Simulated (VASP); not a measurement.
# KBr: band-structure calculation

System: KBr (2 atoms in the cell).
Method: DFT, r2SCAN, plane waves, PAW (VASP 6.6.1).

The structure was built on a prototype by a generator. The geometry comes from this level: r2SCAN (a point of a series of strains). It belongs to a series of runs on one base structure; here: hydrostatic strain -2.0%.

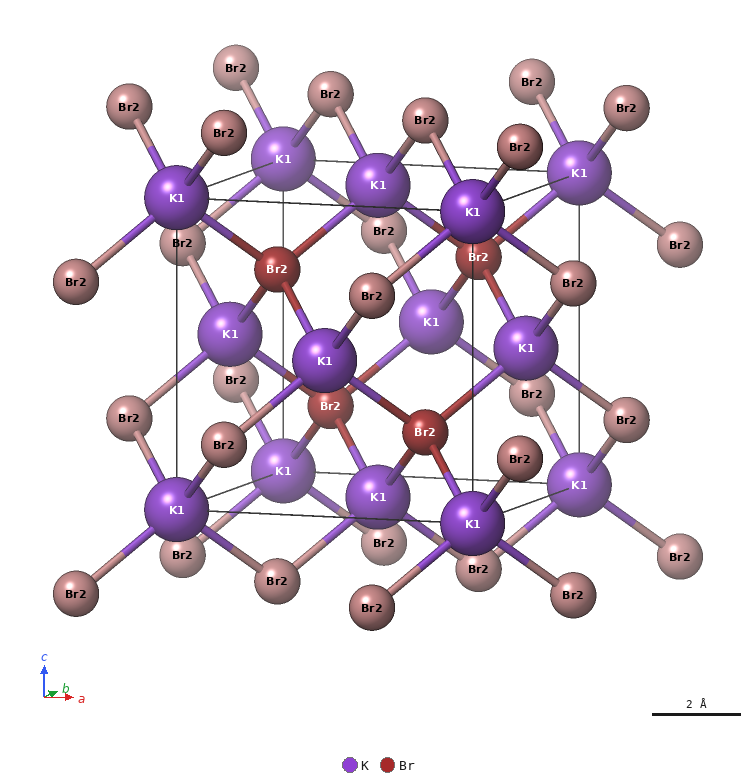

Figure 1. The structure (ball-and-stick view of the cell 4 times as large as that of the calculation, set on its symmetry axes, seen slightly off an axis; neighbours outside the cell are drawn fainter; atoms are numbered from 1 in the order of the input). Near neighbours in the crystal (not all of them lie inside the picture): K has 4 Br at 3.13 Å; Br has 4 K at 3.13 Å.

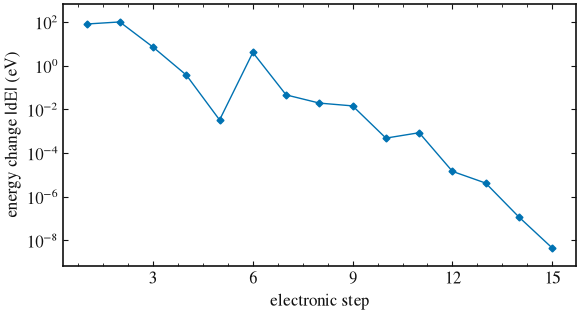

Figure 2. Convergence of the self-consistent field: energy change |dE| against the electronic step. It takes 15 electronic steps. The density is held fixed in the first few steps, and dE rises again when its update begins.

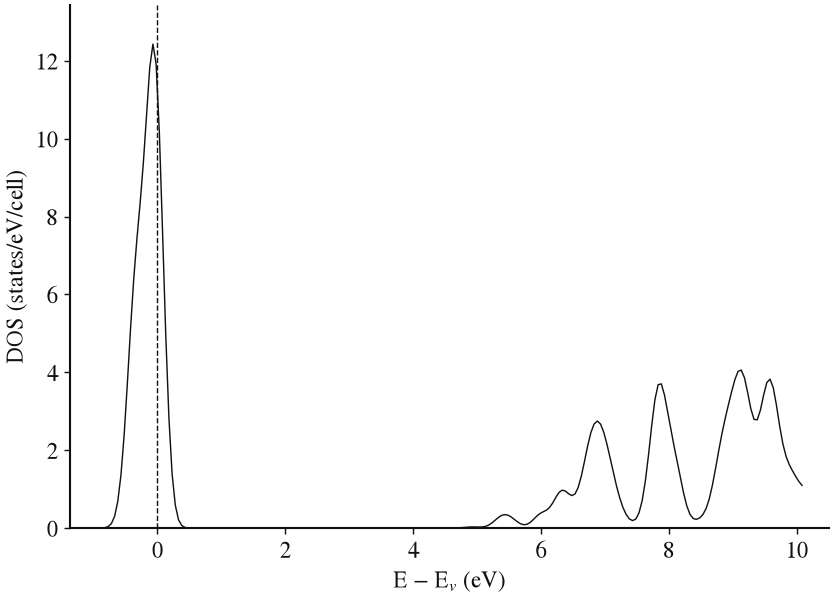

Figure 3. Density of states (the curve is built from the levels of the k mesh with Gaussians 0.3 eV wide, which also blur the band edges), with energies from the valence-band top. There is a gap of 4.93 eV on the k-point mesh. Small ripples come from the finite k-point mesh.

The input that produced these results follows, with the program's output.

INCAR:
```
ENCUT = 520.000000
SIGMA = 0.010000
EDIFF = 1.00e-07
ALGO = Normal
METAGGA = R2SCAN
PREC = Accurate
IBRION = -1
ISIF = 2
ISMEAR = 0
NBANDS = 15
NELM = 120
NSW = 0
LASPH = .TRUE.
LCHARG = .TRUE.
LELF = .TRUE.
LWAVE = .FALSE.
LREAL = .FALSE.
```

KPOINTS:
```
KPOINTS created by Atomic Simulation Environment
0
Gamma
6 6 6
0 0 0
```

KPOINTS_OPT:
```
special points
7
Reciprocal
0.0000000000 0.0000000000 0.0000000000 1
-0.5000000000 -0.5000000000 0.0000000000 1
-0.3750000000 -0.3750000000 0.2500000000 1
-0.3750000000 0.0000000000 0.3750000000 1
0.0000000000 0.0000000000 0.5000000000 1
-0.5000000000 -0.2500000000 0.2500000000 1
0.0000000000 0.2708330000 -0.2708330000 1
```

POSCAR:
```
K  Br
 1.0000000000000000
     0.0000000000000000    3.6145333083000000    3.6145333083000000
     3.6145333083000000    0.0000000000000000    3.6145333083000000
     3.6145333083000000    3.6145333083000000    0.0000000000000000
 K   Br
   1   1
Cartesian
  0.0000000000000000  0.0000000000000000  0.0000000000000000
  1.8072666541500000  1.8072666541500000  1.8072666541500000
```

Launched with:
```bash
mpirun -np 1 vasp_std
```

OSZICAR:
```
N       E                     dE             d eps       ncg     rms          rms(c)
DAV:   1     0.800605749545E+02    0.80061E+02   -0.64697E+03   480   0.903E+02
DAV:   2    -0.195723382106E+02   -0.99633E+02   -0.91242E+02   635   0.223E+02
DAV:   3    -0.265785527943E+02   -0.70062E+01   -0.69683E+01   685   0.531E+01
DAV:   4    -0.269460392780E+02   -0.36749E+00   -0.36732E+00   742   0.992E+00
DAV:   5    -0.269492771050E+02   -0.32378E-02   -0.32378E-02   670   0.119E+00    0.313E+00
DAV:   6    -0.229646895988E+02    0.39846E+01   -0.11466E+00   762   0.871E+00    0.187E+00
DAV:   7    -0.229192754712E+02    0.45414E-01   -0.28801E-01   634   0.278E+00    0.948E-01
DAV:   8    -0.229383997868E+02   -0.19124E-01   -0.14750E-02   557   0.911E-01    0.466E-01
DAV:   9    -0.229526271884E+02   -0.14227E-01   -0.87264E-03   557   0.772E-01    0.162E-01
DAV:  10    -0.229531034472E+02   -0.47626E-03   -0.26358E-04   670   0.105E-01    0.851E-02
DAV:  11    -0.229539441235E+02   -0.84068E-03   -0.63111E-04   529   0.174E-01    0.128E-02
DAV:  12    -0.229539584077E+02   -0.14284E-04   -0.18081E-05   634   0.243E-02    0.694E-03
DAV:  13    -0.229539625495E+02   -0.41418E-05   -0.52493E-06   522   0.147E-02    0.202E-03
DAV:  14    -0.229539626649E+02   -0.11535E-06   -0.24770E-07   675   0.402E-03    0.577E-04
DAV:  15    -0.229539626693E+02   -0.44138E-08   -0.34893E-08   415   0.166E-03
   1 F= -.22953963E+02 E0= -.22953963E+02  d E =-.964595E-84
       N       E                     dE             ncg
DAV:   1    -0.530597974870E+03   -0.32708E+04      210
DAV:   2    -0.121424199447E+04   -0.68364E+03      274
DAV:   3    -0.126026241594E+04   -0.46020E+02      308
DAV:   4    -0.126289509818E+04   -0.26327E+01      310
DAV:   5    -0.126291312220E+04   -0.18024E-01      301
DAV:   6    -0.126291356324E+04   -0.44103E-03      313
DAV:   7    -0.126291356684E+04   -0.36042E-05      317
DAV:   8    -0.126291356691E+04   -0.70570E-07      250
```

Parts of OUTCAR:
```
k-points           NKPTS =     16   k-points in BZ     NKDIM =     16   number of bands    NBANDS=     15

   NELECT =      16.0000    total number of electrons

   dimension x,y,z NGX =    40 NGY =   40 NGZ =   40
   dimension x,y,z NGXF=    80 NGYF=   80 NGZF=   80

  energy-cutoff  :      520.00
  volume of cell :       94.45
      direct lattice vectors                 reciprocal lattice vectors
     0.000000000  3.614533308  3.614533308    -0.138330445  0.138330445  0.138330445
     3.614533308  0.000000000  3.614533308     0.138330445 -0.138330445  0.138330445
     3.614533308  3.614533308  0.000000000     0.138330445  0.138330445 -0.138330445

 k-points in reciprocal lattice and weights: KPOINTS created by Atomic Simulation Env
   0.00000000  0.00000000  0.00000000       0.005
   0.16666667  0.00000000  0.00000000       0.037
   0.33333333  0.00000000  0.00000000       0.037
   0.50000000  0.00000000  0.00000000       0.019
   0.16666667  0.16666667  0.00000000       0.028
   0.33333333  0.16666667  0.00000000       0.111
   0.50000000  0.16666667  0.00000000       0.111
  -0.33333333  0.16666667  0.00000000       0.111
  -0.16666667  0.16666667  0.00000000       0.056
   0.33333333  0.33333333  0.00000000       0.028
   0.50000000  0.33333333  0.00000000       0.111
  -0.33333333  0.33333333  0.00000000       0.056
   0.50000000  0.50000000  0.00000000       0.014
   0.50000000  0.33333333  0.16666667       0.111
  -0.33333333  0.33333333  0.16666667       0.111
  -0.33333333  0.50000000  0.16666667       0.056

 E-fermi :  -3.2353

 k-point     1 :       0.0000    0.0000    0.0000
  band No.  band energies     occupation
      1     -32.1213      2.00000
      2     -15.7047      2.00000
      3     -14.8537      2.00000
      4     -14.8537      2.00000
      5     -14.8537      2.00000
      6      -3.3944      2.00000
      7      -3.3944      2.00000
      8      -3.3944      2.00000
      9       1.5614      0.00000
     10       6.0780      0.00000
     11       6.0780      0.00000
     12       7.1498      0.00000
     13       7.1498      0.00000
     14       7.1498      0.00000
     15       8.1045      0.00000

 k-point     2 :       0.1667    0.0000    0.0000
  band No.  band energies     occupation
      1     -32.1208      2.00000
      2     -15.7646      2.00000
      3     -14.8558      2.00000
      4     -14.8558      2.00000
      5     -14.7859      2.00000
      6      -3.5142      2.00000
      7      -3.3887      2.00000
      8      -3.3887      2.00000
      9       2.0137      0.00000
     10       5.7879      0.00000
     11       5.7879      0.00000
     12       6.7280      0.00000
     13       7.2841      0.00000
     14       7.7253      0.00000
     15       7.7253      0.00000

 k-point     3 :       0.3333    0.0000    0.0000
  band No.  band energies     occupation
      1     -32.1198      2.00000
      2     -15.8639      2.00000
      3     -14.8601      2.00000
      4     -14.8601      2.00000
      5     -14.6714      2.00000
      6      -3.7077      2.00000
      7      -3.3781      2.00000
      8      -3.3781      2.00000
      9       3.0201      0.00000
     10       5.3781      0.00000
     11       5.6105      0.00000
     12       5.6105      0.00000
     13       7.2417      0.00000
     14       7.4429      0.00000
     15       7.4429      0.00000

 k-point     4 :       0.5000    0.0000    0.0000
  band No.  band energies     occupation
      1     -32.1192      2.00000
      2     -15.9066      2.00000
      3     -14.8622      2.00000
      4     -14.8622      2.00000
      5     -14.6212      2.00000
      6      -3.7868      2.00000
      7      -3.3732      2.00000
      8      -3.3732      2.00000
      9       3.9537      0.00000
     10       4.2867      0.00000
     11       5.6204      0.00000
     12       5.6204      0.00000
     13       7.1843      0.00000
     14       7.1843      0.00000
     15       7.9874      0.00000

 k-point     5 :       0.1667    0.1667    0.0000
  band No.  band energies     occupation
      1     -32.1206      2.00000
      2     -15.7825      2.00000
      3     -14.8589      2.00000
      4     -14.8589      2.00000
      5     -14.7607      2.00000
      6      -3.5386      2.00000
      7      -3.3926      2.00000
      8      -3.3926      2.00000
      9       2.1588      0.00000
     10       5.1340      0.00000
     11       6.3238      0.00000
     12       7.1137      0.00000
     13       7.5106      0.00000
     14       7.5106      0.00000
     15       7.7295      0.00000

 k-point     6 :       0.3333    0.1667    0.0000
  band No.  band energies     occupation
      1     -32.1198      2.00000
      2     -15.8629      2.00000
      3     -14.8650      2.00000
      4     -14.8636      2.00000
      5     -14.6638      2.00000
      6      -3.6740      2.00000
      7      -3.4052      2.00000
      8      -3.3859      2.00000
      9       2.9373      0.00000
     10       4.7300      0.00000
     11       6.1145      0.00000
     12       6.2377      0.00000
     13       7.3621      0.00000
     14       7.4268      0.00000
     15       7.7467      0.00000

 k-point     7 :       0.5000    0.1667    0.0000
  band No.  band energies     occupation
      1     -32.1190      2.00000
      2     -15.9183      2.00000
      3     -14.8724      2.00000
      4     -14.8653      2.00000
      5     -14.5952      2.00000
      6      -3.7398      2.00000
      7      -3.4443      2.00000
      8      -3.3759      2.00000
      9       3.7640      0.00000
     10       4.3893      0.00000
     11       5.6051      0.00000
     12       5.8820      0.00000
     13       7.3086      0.00000
     14       7.5810      0.00000
     15       7.9122      0.00000

 k-point     8 :      -0.3333    0.1667    0.0000
  band No.  band energies     occupation
      1     -32.1192      2.00000
      2     -15.9050      2.00000
      3     -14.8733      2.00000
      4     -14.8623      2.00000
      5     -14.6117      2.00000
      6      -3.7098      2.00000
      7      -3.4581      2.00000
      8      -3.3717      2.00000
      9       3.5380      0.00000
     10       4.7369      0.00000
     11       5.4823      0.00000
     12       5.7332      0.00000
     13       7.5810      0.00000
     14       7.5953      0.00000
     15       7.6508      0.00000

 k-point     9 :      -0.1667    0.1667    0.0000
  band No.  band energies     occupation
      1     -32.1201      2.00000
      2     -15.8326      2.00000
      3     -14.8652      2.00000
      4     -14.8576      2.00000
      5     -14.7023      2.00000
      6      -3.6159      2.00000
      7      -3.4201      2.00000
      8      -3.3778      2.00000
      9       2.6399      0.00000
     10       5.4023      0.00000
     11       5.4665      0.00000
     12       6.3699      0.00000
     13       7.3186      0.00000
     14       7.6960      0.00000
     15       7.9091      0.00000

 k-point    10 :       0.3333    0.3333    0.0000
  band No.  band energies     occupation
      1     -32.1192      2.00000
      2     -15.9049      2.00000
      3     -14.8692      2.00000
      4     -14.8692      2.00000
      5     -14.6085      2.00000
      6      -3.7560      2.00000
      7      -3.3870      2.00000
      8      -3.3870      2.00000
      9       3.1764      0.00000
     10       4.4035      0.00000
     11       6.0895      0.00000
     12       6.9864      0.00000
     13       7.2628      0.00000
     14       7.2628      0.00000
     15       8.3589      0.00000

 k-point    11 :       0.5000    0.3333    0.0000
  band No.  band energies     occupation
      1     -32.1187      2.00000
      2     -15.9431      2.00000
      3     -14.8773      2.00000
      4     -14.8713      2.00000
      5     -14.5570      2.00000
      6      -3.7718      2.00000
      7      -3.4428      2.00000
      8      -3.3809      2.00000
      9       3.3613      0.00000
     10       4.4756      0.00000
     11       6.1954      0.00000
     12       6.5413      0.00000
     13       7.3886      0.00000
     14       7.5331      0.00000
     15       7.9019      0.00000

 k-point    12 :      -0.3333    0.3333    0.0000
  band No.  band energies     occupation
      1     -32.1187      2.00000
      2     -15.9424      2.00000
      3     -14.8833      2.00000
      4     -14.8679      2.00000
      5     -14.5555      2.00000
      6      -3.6551      2.00000
      7      -3.5770      2.00000
      8      -3.3734      2.00000
      9       3.6064      0.00000
     10       4.5248      0.00000
     11       5.8600      0.00000
     12       6.0242      0.00000
     13       7.5597      0.00000
     14       7.7196      0.00000
     15       7.8896      0.00000

 k-point    13 :       0.5000    0.5000    0.0000
  band No.  band energies     occupation
      1     -32.1185      2.00000
      2     -15.9560      2.00000
      3     -14.8743      2.00000
      4     -14.8743      2.00000
      5     -14.5428      2.00000
      6      -3.8387      2.00000
      7      -3.3832      2.00000
      8      -3.3832      2.00000
      9       3.1897      0.00000
     10       4.4833      0.00000
     11       6.9093      0.00000
     12       7.0416      0.00000
     13       7.0416      0.00000
     14       7.4016      0.00000
     15       7.5307      0.00000

 k-point    14 :       0.5000    0.3333    0.1667
  band No.  band energies     occupation
      1     -32.1190      2.00000
      2     -15.9175      2.00000
      3     -14.8762      2.00000
      4     -14.8670      2.00000
      5     -14.5903      2.00000
      6      -3.7064      2.00000
      7      -3.4736      2.00000
      8      -3.3807      2.00000
      9       3.4553      0.00000
     10       4.5198      0.00000
     11       5.7620      0.00000
     12       6.2015      0.00000
     13       7.3854      0.00000
     14       7.6242      0.00000
     15       7.9804      0.00000

 k-point    15 :      -0.3333    0.3333    0.1667
  band No.  band energies     occupation
      1     -32.1187      2.00000
      2     -15.9424      2.00000
      3     -14.8814      2.00000
      4     -14.8699      2.00000
      5     -14.5554      2.00000
      6      -3.6698      2.00000
      7      -3.5540      2.00000
      8      -3.3817      2.00000
      9       3.6130      0.00000
     10       4.4873      0.00000
     11       5.7871      0.00000
     12       6.2721      0.00000
     13       7.2421      0.00000
     14       7.7686      0.00000
     15       7.9960      0.00000

 k-point    16 :      -0.3333    0.5000    0.1667
  band No.  band energies     occupation
      1     -32.1185      2.00000
      2     -15.9546      2.00000
      3     -14.8801      2.00000
      4     -14.8745      2.00000
      5     -14.5385      2.00000
      6      -3.7307      2.00000
      7      -3.4999      2.00000
      8      -3.3892      2.00000
      9       3.3845      0.00000
     10       4.4932      0.00000
     11       6.5236      0.00000
     12       6.7558      0.00000
     13       6.9322      0.00000
     14       7.3955      0.00000
     15       7.9187      0.00000

  Total        0.4235922      0.4235922      0.4235922     -0.0000000      0.0000000      0.0000000
  in kB        7.1857462      7.1857462      7.1857462     -0.0000000      0.0000000      0.0000000
  external PRESSURE =       7.1857462 kB  Pullay stress =       0.0000000 kB

 POSITION                                       TOTAL-FORCE (eV/Angst)
 -----------------------------------------------------------------------------------
      0.00000      0.00000      0.00000        -0.000000     -0.000000     -0.000000
      1.80727      1.80727      1.80727         0.000000      0.000000      0.000000
 -----------------------------------------------------------------------------------
    total drift:                               -0.000000     -0.000000     -0.000000

  FREE ENERGIE OF THE ION-ELECTRON SYSTEM (eV)
  ---------------------------------------------------
  free  energy   TOTEN  =       -22.9539626693 eV

  energy  without entropy=      -22.9539626693  energy(sigma->0) =      -22.95396267
```

Results in brief:

- outcome: converged
- space group (tolerance 0.01 Å): F-43m (216)
- electrons treated: 16
- free energy: −22.9540 eV
- Fermi energy: −3.235 eV
- band gap: 4.93 eV
- pressure: 0.72 GPa
- largest force (length of the vector): under 0.001 eV/Å
- hardware: 1 CPU thread, shared host
- wall time: 99 s
- peak memory: 0.27 GiB

Hardware: one MPI rank of Intel Xeon Platinum 8488C. The machine was shared with other jobs.
